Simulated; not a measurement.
# Band-structure calculation, with input and output: GaP (part 2 of 2)

GaP (F-43m, 2 atoms in the cell); Hartree-Fock, plane waves, PAW, no spin polarisation; cutoff 420 eV, 6×6×6 k-mesh, fixed occupations. The structure was built on a prototype by a generator. The geometry comes from this level: r2SCAN.

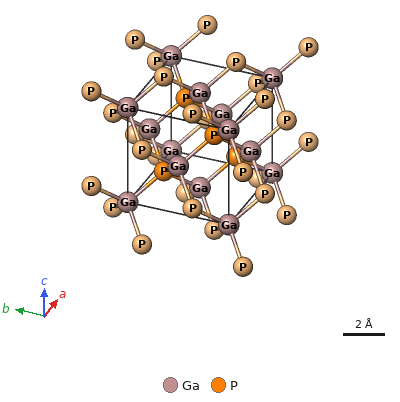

The structure (ball-and-stick view of the cell 4 times as large as that of the calculation, set on its symmetry axes, seen at an oblique angle; neighbours outside the cell are drawn fainter).

### File bands.tsv
```
# k_distance	band_0	band_1	band_2	band_3	band_4	band_5	band_6	band_7	band_8	band_9	band_10	band_11	band_12
# fermi_ev = 5.026457
# lock_threshold_ev = 1e-6
# [0, 0, 0] at k_distance = 0.000000
# [-0.5, -0.5, 0] at k_distance = 1.152709
# [-0.375, -0.375, 0.25] at k_distance = 1.560253
# [-0.375, 0, 0.375] at k_distance = 2.266141
# [0, 0, 0.5] at k_distance = 2.972028
# [-0.5, -0.25, 0.25] at k_distance = 3.787116
# [0, 0.424479, 0.424479] at k_distance = 5.007994
# levels_relative_to = fermi_ev
# free_energy_ev = -4488.363168
# largest_residual_norms_ev = 2.739e-4 3.577e-4 3.704e-4 6.816e-4 1.569e-3 1.066e-3 4.651e-4 2.512e-4 3.389e-4 1.853e-3 8.914e-4 1.037e-3 9.616e-4
0.000000	-24.916379	-24.916379	-24.916379	-24.792643	-24.792643	-17.584440	0.000000	0.000000	0.000000	9.085167	10.753236	10.753236	10.753236
1.152709	-24.972127	-24.868502	-24.868502	-24.814909	-24.780491	-13.680914	-9.009150	-3.596146	-3.596146	7.601532	8.161150	19.766775	19.766775
1.560253	-24.959035	-24.878887	-24.875388	-24.806312	-24.786362	-13.737627	-8.677777	-5.225867	-2.997894	8.459970	11.855579	16.267940	16.389944
2.266141	-24.959035	-24.878887	-24.875388	-24.806312	-24.786362	-13.737627	-8.677777	-5.225867	-2.997894	8.459970	11.855579	16.267940	16.389944
2.972028	-24.941374	-24.895340	-24.895340	-24.791548	-24.791548	-14.872376	-8.958656	-1.471438	-1.471438	8.383726	11.629394	11.629394	15.526338
3.787116	-24.955707	-24.886714	-24.869644	-24.804515	-24.788251	-13.578895	-8.633856	-4.791247	-4.437134	11.229626	12.665764	13.045589	13.627785
5.007994	-24.969252	-24.871226	-24.871226	-24.813475	-24.781231	-14.124254	-8.391104	-3.460180	-3.460180	7.634028	8.463952	18.479374	18.479374
```

### File rho_z.tsv
```
# z_ang	rho[e/angstrom^3]
# format = dft-planar-average/11
# lattice	0.000000000	2.725399295	2.725399295
# lattice	2.725399295	0.000000000	2.725399295
# lattice	2.725399295	2.725399295	0.000000000
# sites	2
# site	31	0.000000000	0.000000000	0.000000000
# site	15	1.362699647	1.362699647	1.362699647
0.000000	1.515468e0
0.142752	1.385012e0
0.285503	1.048334e0
0.428255	7.266552e-1
0.571007	5.230556e-1
0.713759	4.152449e-1
0.856510	3.536308e-1
0.999262	3.104692e-1
1.142014	2.779802e-1
1.284766	2.543086e-1
1.427517	2.366700e-1
1.570269	2.206468e-1
1.713021	2.024310e-1
1.855772	1.815857e-1
1.998524	1.600950e-1
2.141276	1.406779e-1
2.284028	1.252506e-1
2.426779	1.144738e-1
2.569531	1.091821e-1
2.712283	1.108287e-1
2.855035	1.224467e-1
2.997786	1.496811e-1
3.140538	2.056083e-1
3.283290	3.227164e-1
3.426041	5.535599e-1
3.568793	9.205668e-1
3.711545	1.317141e0
```

### File v_z.tsv
```
# z_ang	v_es[eV]	v_tot[eV]
# format = dft-planar-average/11
# xc	hf
# density_cutoff_ev	1680
# datasets	Ga=:simpson_from_first_knot:soft:fock:shift=386235	P=:simpson_from_first_knot:soft:fock:shift=-24115
# lattice	0.000000000	2.725399295	2.725399295
# lattice	2.725399295	0.000000000	2.725399295
# lattice	2.725399295	2.725399295	0.000000000
# sites	2
# site	31	0.000000000	0.000000000	0.000000000
# site	15	1.362699647	1.362699647	1.362699647
0.000000	1.592010e0	1.592010e0
0.142752	4.871839e-1	4.871839e-1
0.285503	-8.139368e-1	-8.139368e-1
0.428255	-2.064362e0	-2.064362e0
0.571007	-2.983113e0	-2.983113e0
0.713759	-3.368272e0	-3.368272e0
0.856510	-3.141884e0	-3.141884e0
0.999262	-2.365281e0	-2.365281e0
1.142014	-1.191422e0	-1.191422e0
1.284766	2.583081e-1	2.583081e-1
1.427517	1.978669e0	1.978669e0
1.570269	3.903342e0	3.903342e0
1.713021	5.806080e0	5.806080e0
1.855772	7.414425e0	7.414425e0
1.998524	8.543762e0	8.543762e0
2.141276	9.191923e0	9.191923e0
2.284028	9.476887e0	9.476887e0
2.426779	9.464948e0	9.464948e0
2.569531	9.164681e0	9.164681e0
2.712283	8.544062e0	8.544062e0
2.855035	7.607431e0	7.607431e0
2.997786	6.516909e0	6.516909e0
3.140538	5.465672e0	5.465672e0
3.283290	4.554288e0	4.554288e0
3.426041	3.779105e0	3.779105e0
3.568793	3.094436e0	3.094436e0
3.711545	2.420036e0	2.420036e0
```

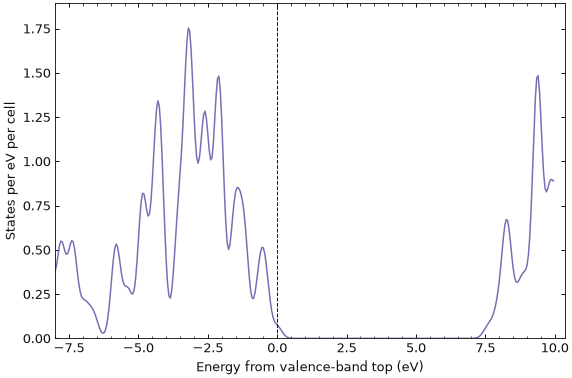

Density of states (the curve is built from the levels of the k mesh with Gaussians 0.4 eV wide, which also blur the band edges), with energies from the valence-band top. There is a gap of 7.60 eV on the k-point mesh. Small ripples come from the finite k-point mesh.

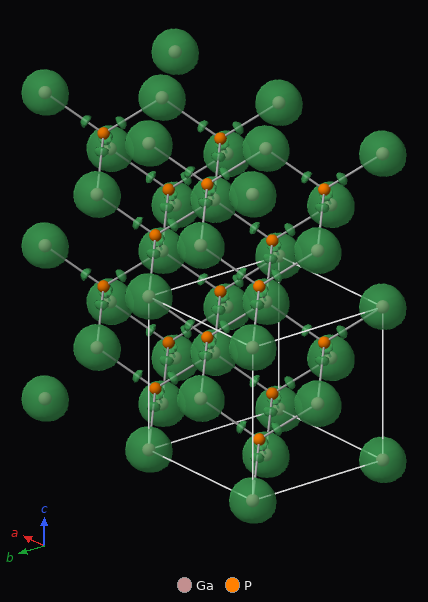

Isosurface of the valence electron density at 0.8 e/Å³ (green), seen at an oblique angle. Sticks mark near contacts. The outline is the cell set on symmetry axes. At this value the density breaks into separate islands; it holds about 55 % of the electrons treated as valence (semicore included). It is pinched off along the Ga–P (2.36 Å) contacts. On the grid the lowest density along these lines, outside the cores, is 0.55 e/Å³ (Ga–P, 2.36 Å). In a PAW calculation such maps are meaningful between the atoms, not at the nuclei.

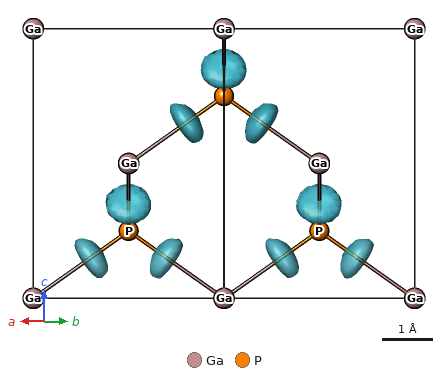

Isosurface of the electron localisation function at 0.9 (cyan), seen along [110]. Only the valence region is drawn (cores and ρ < 0.01 e/Å³ removed). Sticks mark near contacts. The outline is the cell set on symmetry axes.

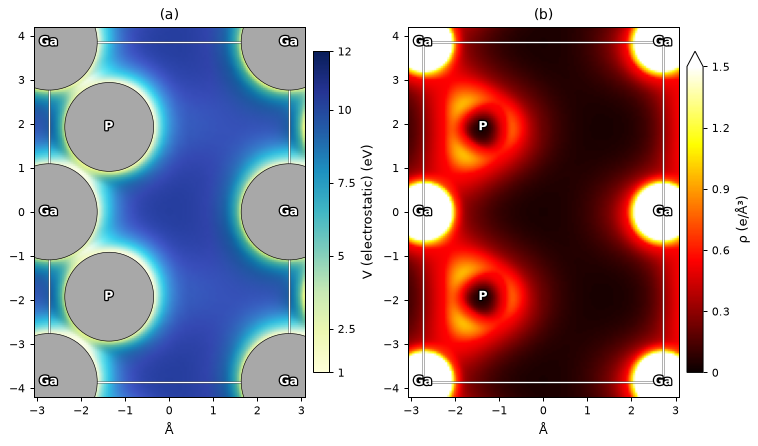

(a) electrostatic potential energy of an electron; (b) valence pseudo-density on the (101) plane of the conventional cell. Grey discs, where drawn, cover atomic cores. Atoms in the plane: Ga and P. Ga–P (2.36 Å): ρ is about 0.59 e/Å³ halfway. Away from the nuclei the density in this plane falls to 0.02 e/Å³ at its lowest. Outside the cores the potential energy rises away from the atoms and is highest about 2.3 Å from the nearest atoms; outside the discs it spans about 10 eV, and its zero is arbitrary.

This output came from the following input.

### The input
```yaml
crystal:
  lattice:
    - [0.0, 2.7253992947, 2.7253992947]
    - [2.7253992947, 0.0, 2.7253992947]
    - [2.7253992947, 2.7253992947, 0.0]
  atoms:
    - { symbol: Ga, position: [0.0, 0.0, 0.0] }
    - { symbol: P, position: [0.25, 0.25, 0.25] }
kpoints:
  mp_grid: { grid: [6, 6, 6] }
  band_path:
    path:
      - [0.0, 0.0, 0.0]
      - [-0.5, -0.5, 0.0]
      - [-0.375, -0.375, 0.25]
      - [-0.375, 0.0, 0.375]
      - [0.0, 0.0, 0.5]
      - [-0.5, -0.25, 0.25]
      - [0.0, 0.424479, 0.424479]
    npoints: 1
hamiltonian:
  xc: hf
scf:
  occupations: { method: fixed }
  n_extra_bands: 4
output:
  forces: true
  stress: true
  eigenvalues: true
  write_density: true
  write_potential: true
  elf: true
  volumetric_format: npy
```

Launched with:
```bash
dft run input.yaml --threads 4 --pin off --max-ram 7372MiB --backend cpu --events-out ev --progress --plain --runs-dir out
```

### Summary

| quantity | value |
| --- | --- |
| outcome | converged |
| space group (tolerance 0.01 Å) | F-43m (216) |
| electrons treated | 18 |
| free energy | −4488.3632 eV |
| Fermi energy | 5.026 eV |
| gap on the k-point mesh | 7.60 eV |
| pressure | 5.55 GPa |
| largest force (length of the vector) | under 0.001 eV/Å |
| hardware | 4 threads of Intel Xeon (Sapphire Rapids), 64 GiB of memory available, shared host |
| wall time | 25 s (CPU time 74 s) |
| peak memory | 1.3 GiB |

### Remarks

Warnings of the run: the exchange loop's threshold is looser than advised for the stress; the SCF threshold is looser than advised for the printed stress. The cell is under a pressure of 5.5 GPa at this level, so it is not at its volume of zero pressure.
